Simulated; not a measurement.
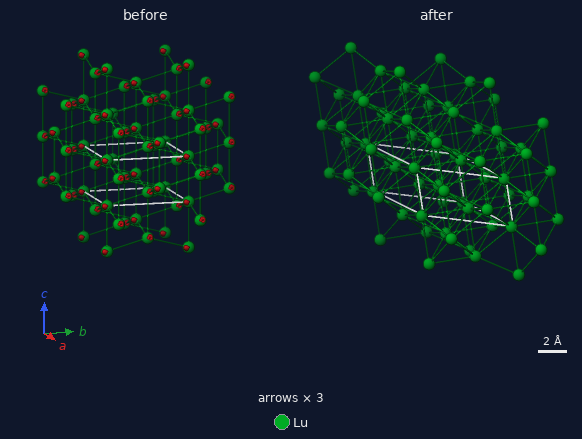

The structure of a crystal of Lu (a generated structure, set up in I4_1/amd) before (left) and after (right) a relaxation, at one scale. The red arrows give the displacements (the part carried along by the change of the cell is left out), magnified 3 times.

A ball-and-stick model of the conventional cell (2 times the calculation's cell), repeated 1 × 1 × 2 with one cell outlined, seen slightly off an axis. Lengths and directions refer to the drawn axes.

Phase: beta-Sn type.

Method: DFT, r2SCAN, plane waves (500 eV) with PAW, scalar-relativistic.

Input
```yaml
crystal:
  lattice:
    - [-3.0496157939, 3.0496157939, 1.6650902234]
    - [3.0496157939, -3.0496157939, 1.6650902234]
    - [3.0496157939, 3.0496157939, -1.6650902234]
  atoms:
    - { symbol: Lu, position: [0.0, 0.0, 0.0] }
    - { symbol: Lu, position: [0.75, 0.25, 0.5] }
hamiltonian:
  xc: r2scan
  pseudopotentials:
    kind: paw
    paw:
      Lu: "pseudopotentials/Lu.paw"
basis:
  ecutwfc: 500
  fft_grid_basis: typed
kpoints:
  mp_grid: { grid: [11, 11, 7], shift: [0, 0, 0] }
magnetization:
  spin_polarized: false
scf:
  occupations: { method: fermi_dirac, width: 0.1 }
relax:
  max_steps: 60
  f_tol: 0.01
  cell: {}
output:
  write_density: true
  write_potential: true
  elf: true
  volumetric_format: npy
```

Command:
```bash
dft run input.yaml --threads 1 --pin off --max-ram 3584MiB --backend cpu --events-out ev --progress --plain --runs-dir out
```

> Summarise the run.

The run was cut off at its time limit before the program reported convergence, but its last step already meets the force threshold: the largest component is under 0.0001 eV/Å against 0.01 eV/Å. The pressure is within 0.01 GPa of its target. The largest moves relative to the cell, 0.25 Å, are those of Lu1 and Lu2. Lu1 goes along [1 −1 0]. Cell: a = b 6.099 → 6.498 Å (+6.5 %), c 3.330 → 3.504 Å (+5.2 %), α 90.0° → 105.6°, β 90.0° → 105.6°, γ 90.0° → 55.7°. Volume −6.1 %. Among the contacts that change: Lu1–Lu1 4.623 → 3.504 Å, Lu1–Lu2 3.942 → 3.403 Å, Lu1–Lu2 (another image) 3.161 → 3.403 Å, Lu1–Lu1 (another image) 3.330 → 3.504 Å. New near contacts form: Lu1–Lu1 (4.62 → 3.50 Å), Lu2–Lu2 (4.62 → 3.50 Å). Bond angles that change, for instance: Lu2–Lu1–Lu2 94.0° → 145.4°, Lu2–Lu1–Lu2 94.0° → 62.0°, Lu1–Lu1–Lu2 105.3° → 121.0°. The space group (tolerance 0.01 Å) goes from I4_1/amd (No. 141) to P6_3/mmc (No. 194). After 18 accepted moves (20 points after the start) the energy has fallen by 1.015 eV per cell of the calculation. Largest force component: 0.00086 eV/Å at the start, under 0.0001 eV/Å at the end. The pressure goes from −1.82 to 0.00 GPa. The SCF was repeated twice at an unchanged geometry on a basis and grid sized afresh for the cell, which shifted the energy by 32.3 meV per cell of the calculation at most. Cost: 30 min on 1 thread of Intel(R) Xeon(R) Platinum 8259CL CPU @ 2.50GHz (Skylake/Cascade Lake), on a shared host, peak memory 1.1 GiB.
